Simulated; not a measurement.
Cr (Pm-3m, No. 221): a calculation's starting geometry; the starting structure was generated, so it need not be a known form of this composition.

```
Cr
1.0
     2.36759    0.00000    0.00000
     0.00000    2.36759    0.00000
     0.00000    0.00000    2.36759
Cr
1
Direct
  0.00000 0.00000 0.00000
```

What will an integrated-DPC-like image along [110] show? Simulated as the projected potential of neutral atoms (B = 0.5 Å²) blurred by a 0.67 Å probe, the thin-sample limit of integrated differential phase contrast. Shot noise and the speckle of an amorphous layer were added.

The columns repeat on a rectangular net of 1.67 × 2.37 Å (plane group p2mm). All columns are alike (Cr). The shortest distance between visible columns is 1.67 Å in projection. Along the beam the structure repeats every 3.35 Å (by the cell; the image doesn't show it).

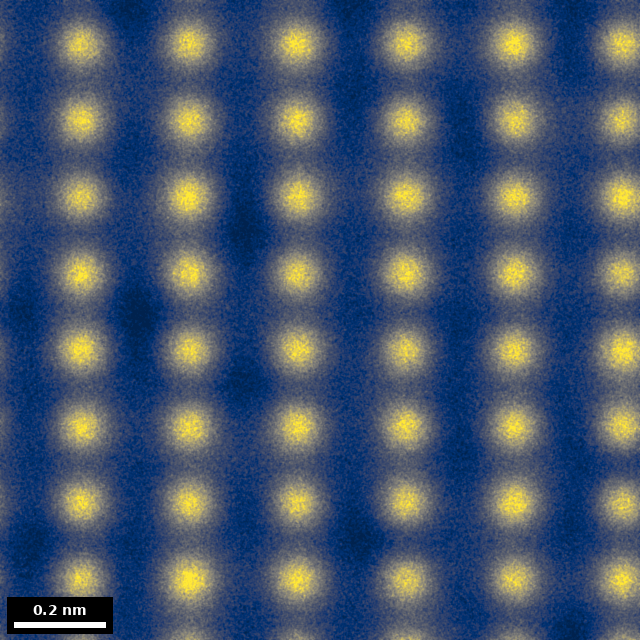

The simulated image.

Time and hardware: the calculation behind this took 1.5 s of wall time on 2 threads of Arm Neoverse V1. The host was shared with other jobs. The program was a development build.
